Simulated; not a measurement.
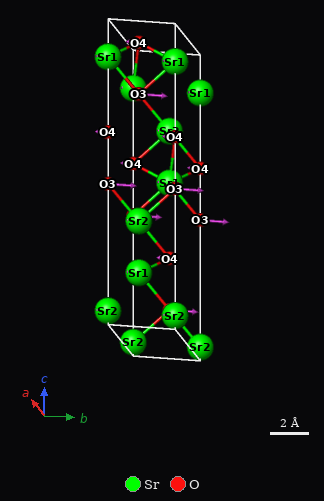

One vibrational mode of crystalline SrO (a generated structure) at the zone centre. Displacements are drawn as pink arrows; their common scale and sign are arbitrary. The picture is a ball-and-stick view of the conventional cell (3 times the calculation's cell), seen from a free direction. Lengths and directions refer to the drawn axes.

All numbers below come from an electronic-structure code, DFT PBE, scalar-relativistic, plane waves, PAW.

The input:
```yaml
crystal:
  lattice:
    - [1.796056928, 1.0369539509, 6.2509414532]
    - [-1.796056928, 1.0369539509, 6.2509414532]
    - [0.0, -2.0739079017, 6.2509414532]
  atoms:
    - { symbol: Sr, position: [0.124473511, 0.124473511, 0.124473511] }
    - { symbol: Sr, position: [0.9552933472, 0.9552933472, 0.9552933472] }
    - { symbol: O, position: [0.5404703612, 0.5404703612, 0.5404703612] }
    - { symbol: O, position: [0.3716242724, 0.3716242724, 0.3716242724] }
basis:
  ecutwfc: 420
kpoints:
  mp_grid: { grid: [6, 6, 6] }
hamiltonian:
  xc: pbe
scf:
  occupations: { method: fixed }
output:
  eigenvalues: true
phonons:
  method: dfpt
  dielectric: true
  rigid_motions: translations
  eigenvectors: true
  qmesh: [2, 2, 2]
  temperatures: { t_max: 1000, t_step: 100 }
  qpath:
    path:
      - [[0.0, 0.0, 0.0], [-0.5, -0.5, -0.5], [-0.5, -0.18501247, -0.81498753]]
      - [[-0.18501247, 0.18501247, -0.5], [0.0, 0.0, -0.5], [0.0, 0.0, 0.0], [0.0, 0.34250624, -0.34250624]]
      - [[-0.34250624, 0.0, -0.65749376], [-0.5, 0.0, -0.5], [0.0, 0.0, 0.0]]
    npoints: 8
```

Launched with:
```bash
dft run input.yaml --threads 1 --pin off --max-ram 2560MiB --backend cpu --events-out ev --progress --plain --runs-dir out
```

Frequencies are those without the non-analytic (LO–TO) term.

Question: What mode is this, and where does it lie in the spectrum?

Answer: This is the E mode (doubly degenerate; one member of the set is drawn) at 225 cm⁻¹, optical level 4 of 6, counted from below, infrared- and Raman-active by symmetry. All motion is along b; the kinetic energy is shared as O 96 %, Sr 4 %. Its infrared intensity is 8.7 (D/Å)²/amu for the set.

Cost: the PBE phonon run behind this needed 10 min (wall time) on one thread of Arm Neoverse V2, with a peak memory of 0.81 GiB. The host was shared, so the time is rough. The program was a development build.
